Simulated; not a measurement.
System: Mg.

Method: a formula put on the sites of a structure type, uncorrected energy per atom over the elements' standard states (H N O F Cl as gases), plane-wave PAW DFT, cell and atoms relaxed at 0 K and 0 GPa, spin start parallel or as listed, metals to 4 meV/atom. Level: PBE, no spin polarisation.

wave cutoff 420 eV.

The names give the starting types; a cell can relax into another structure.

What does the calculation give for the energy above the element's standard state of each starting structure type? The cases: Sb type; O type; Ga type.

The lowest is Sb type, at 0.012 eV/atom; the next, Ga type, is 0.106 eV/atom higher.

```
starting structure type  energy above the element's standard state (eV/atom)  volume per atom (Å³)  final space group number
                Sb type                                                0.012                 23.13                       225
                 O type                                                0.121                 24.39                       166
                Ga type                                                0.118                 24.55                        63
```

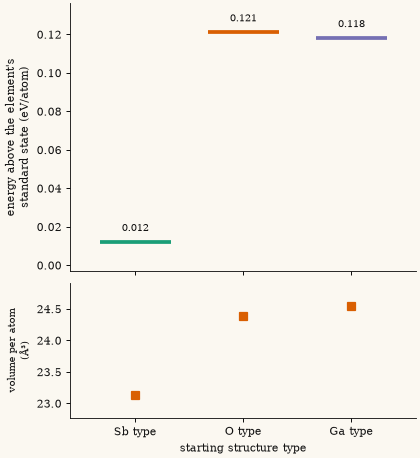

Cost: 3 timed runs behind this (PBE cell relaxation) took 49 s to 1.9 min of wall time each, on one thread (processor not recorded). The program was a development build.
